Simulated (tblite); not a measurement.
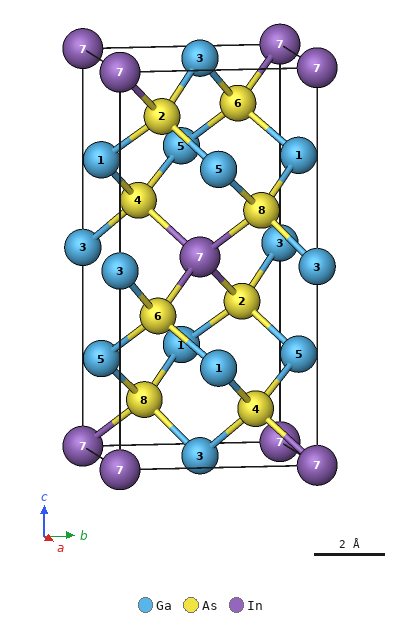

The structure (ball-and-stick view of the cell 2 times as large as that of the calculation, set on its symmetry axes, seen slightly off an axis; atoms are numbered from 1 in the order of the input). An atom can appear more than once, as a periodic image.

Single-point calculation of InGa3As4

System: InGa3As4 (8 atoms in the cell).
Method: GFN1-xTB tight binding on a periodic cluster of cells at the zone centre (tblite 0.8.0).

The structure was built on a prototype by a generator; it need not be a known phase. The run did not end well. The geometry comes from this level: r2SCAN.

What the program printed:
```
------------------------------------------------------------
  cycle        total energy    energy error   density error
------------------------------------------------------------
      1    -0.1012853771425   0.0000000E+00             NaN
------------------------------------------------------------

tblite.exceptions.TBLiteRuntimeError: (sygvd) failed to solve eigenvalue problem. info=351
```

This output came from the following input.

Input file:
```python
import json
from ase import Atoms
from ase.build import make_supercell
from ase.units import Bohr, GPa, Hartree
from tblite.interface import Calculator

atoms = Atoms(['Ga', 'As', 'Ga', 'As', 'Ga', 'As', 'In', 'As'],
              cell=[[-2.89004401, 2.89004401, 5.76881413], [2.89004401, -2.89004401, 5.76881413], [2.89004401, 2.89004401, -5.76881413]],
              scaled_positions=[[0.75, 0.25, 0.5], [0.132753335, 0.607549254, 0.0], [0.5, 0.5, 0.0], [0.867246665, 0.867246665, 0.47479592], [0.25, 0.75, 0.5], [0.607549254, 0.132753335, 0.0], [0.0, 0.0, 0.0], [0.392450746, 0.392450746, 0.52520408]],
              pbc=True)
cluster = make_supercell(atoms, [[0, 2, 2], [2, 0, 2], [1, 1, 0]])
calc = Calculator('GFN1-xTB', cluster.numbers, cluster.positions / Bohr, lattice=cluster.cell[:] / Bohr, periodic=cluster.pbc)
calc.set('temperature', 0.02 / Hartree)
calc.set('max-iter', 150)
res = calc.singlepoint()
levels = res.get('orbital-energies') * Hartree
nv = round(res.get('orbital-occupations').sum() / 2)
cells = len(cluster) // len(atoms)
out = {'energy_per_cell': res.get('energy') * Hartree / cells, 'homo': levels[nv - 1], 'lumo': levels[nv],
       'stress': (-res.get('virial') * Hartree / cluster.get_volume() / GPa).tolist(), 'charges': res.get('charges')[:len(atoms)].tolist(), 'electrons': 2 * nv / cells}
json.dump(out, open('results.json', 'w'))
for key, value in out.items():
    print(key, value)
```

Run as:
```bash
python run.py
```

What the run reported:

| quantity | value |
| --- | --- |
| outcome | ended with an error |
| space group (tolerance 0.01 Å) | I-42m (121) |
| hardware | 1 thread of Arm Neoverse V2, 24 GiB of memory available, shared host |
| wall time | 1.3 s |
| peak memory | 0.13 GiB |

What went wrong:

The run ended with an error.
